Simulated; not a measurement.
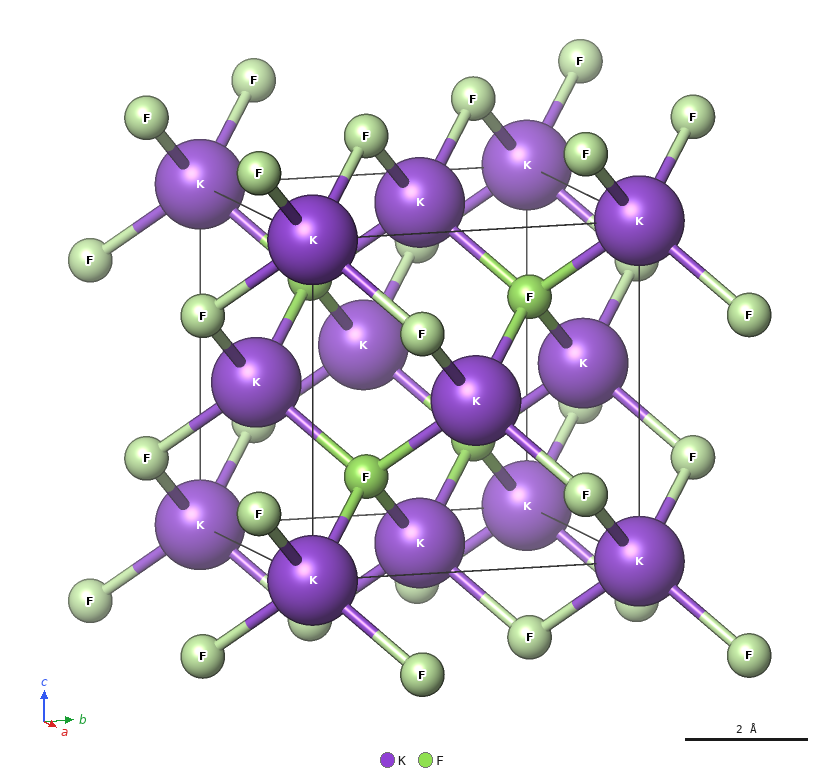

The image is a ball-and-stick drawing of a crystal, viewed slightly off an axis. The lines enclose the conventional unit cell; boundary atoms appear with their images. Atoms of adjacent cells appear where they bond to atoms in the box, in fainter colours.

KF, zinc blende (sphalerite type), space group F-43m (No. 216), a = 5.691 Å, b = 5.691 Å, c = 5.691 Å, α = 90.00°, β = 90.00°, γ = 90.00°. Provenance: a structure type filled with these elements by a generator (whether the compound takes this form wasn't checked). The cell was then strained or its atoms displaced on purpose. It was run through an electronic-structure code as a DFT input.

This one geometry was computed with an electronic-structure code (DFT, plane waves, PAW) at three levels of theory: r2SCAN, PBE and HSE06. It was relaxed with r2SCAN and then strained.

Q: How does the band gap change with the level of theory?

A: PBE: a gap of 5.43 eV, indirect; r2SCAN: a gap of 5.98 eV, indirect; HSE06: a gap of 7.32 eV, indirect.

Q: Collect the results in a table.

A:
| level | cutoff (eV) | k-mesh of the run's cell | gap (eV) | pressure (GPa) |
| --- | --- | --- | --- | --- |
| r2SCAN | 500 | 8×8×8 | 5.98 | 2.7 |
| PBE | 420 | 8×8×8 | 5.43 | 3.7 |
| HSE06 | 420 | 6×6×6 | 7.32 | 3.2 |

Gaps are taken on the k-mesh, the band path or extra points of each run.

Wall-clock times with 2 atoms in the input: PBE single point, 0.69 s; r2SCAN single point, 1.4 s; HSE06 single point, 19 s. They ran on 4 threads (processor not recorded). This isn't a like-for-like benchmark. The program was a development build.
